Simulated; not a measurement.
# Al: what the fields show

The calculation's input:

```
crystal:
  lattice:
    - [2.72176, 0.0, 0.0]
    - [0.0, 2.72176, 0.0]
    - [0.0, 0.0, 2.72176]
  atoms:
    - { symbol: Al, position: [0.0, 0.0, 0.0] }
hamiltonian:
  xc: hse06
  pseudopotentials: { kind: paw }
kpoints:
  mp_grid: { grid: [5, 5, 5] }
  band_path:
    path:
      - [[0.0, 0.0, 0.0], [0.0, 0.5, 0.0], [0.5, 0.5, 0.0], [0.0, 0.0, 0.0], [0.5, 0.5, 0.5], [0.0, 0.5, 0.0]]
      - [[0.5, 0.5, 0.0], [0.5, 0.5, 0.5]]
    npoints: 4
scf:
  occupations: { method: fermi_dirac, width: 0.05 }
  n_extra_bands: 6
output:
  forces: true
  stress: true
  eigenvalues: true
  fatbands: false
  write_density: true
  write_potential: true
  elf: true
  volumetric_format: npy
```

Below, planes, directions and counts refer to the conventional cell (a = 2.72 Å, b = 2.72 Å, c = 2.72 Å, α = 90.00°, β = 90.00°, γ = 90.00°).

Space group Pm-3m; a generated structure, not necessarily the stable one.

Theory: Kohn-Sham DFT of a periodic cell, HSE06, built-in PAW.

The density is the valence pseudo-density of a PAW calculation; it isn't the true density close to the nuclei.

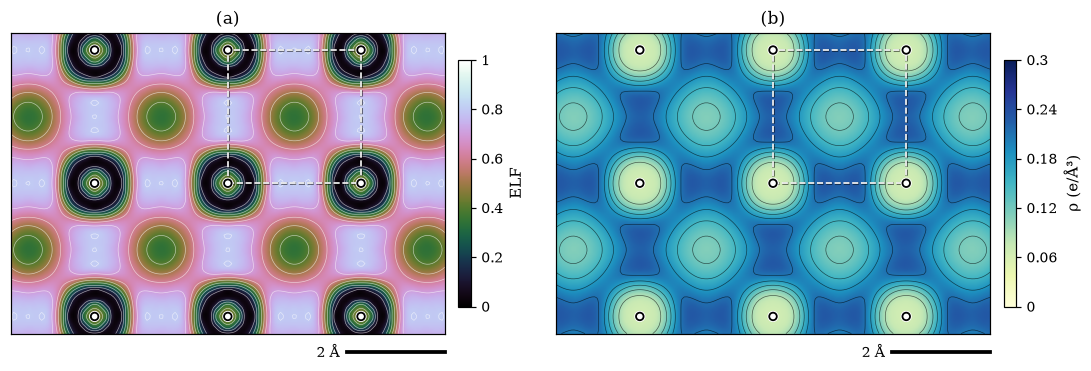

Figure 1. (a) ELF; (b) valence pseudo-density on the (001) plane of the conventional cell. Circles mark the nuclei in the plane (Al).

Read the bonding off the picture.

Answer.
- The section cuts through Al sites.
- Al–Al (2.72 Å): ρ is about 0.22 e/Å³ halfway; the ELF peaks at about 0.80 between the atoms.
- Between the atoms the lowest density in this plane is 0.11 e/Å³.

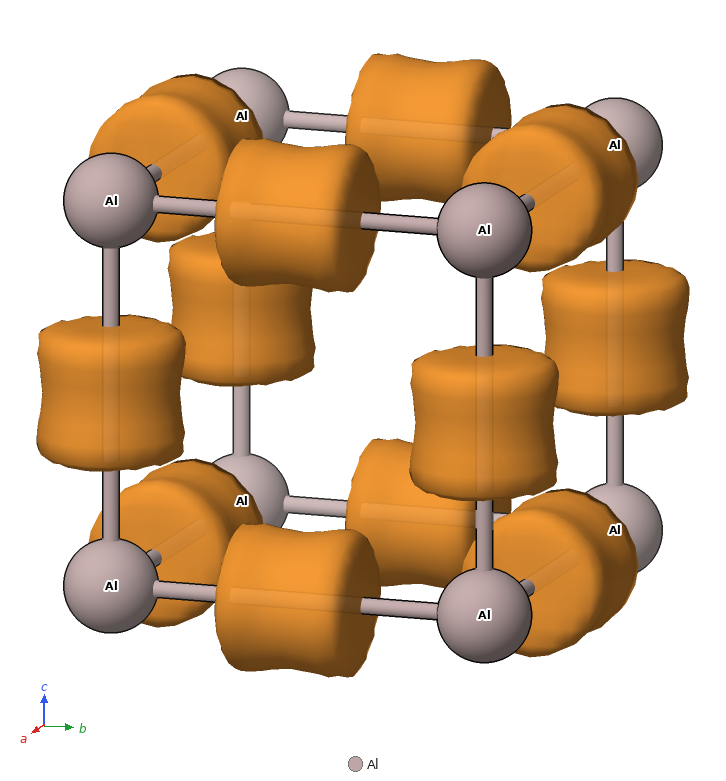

Figure 2. Isosurface of the ELF at 0.7 (orange), seen slightly off an axis. Only the valence region is drawn (cores and ρ < 0.01 e/Å³ removed). Sticks mark near contacts.

Where are the electrons localised?

Answer. The surface consists of three regions between bonded Al–Al atoms, counted in one cell of 1 atoms. Any copies at cell faces, edges or corners count once.

Does the calculation make it a metal, or give it a gap?

Answer. It has no gap at the Fermi level in this calculation.

The HSE06 band structure behind this needed 16 s on one NVIDIA H100 GPU, with 2 threads of AMD EPYC 7R13 (Zen 3). The host was shared, so the time is rough. The program was a development build.
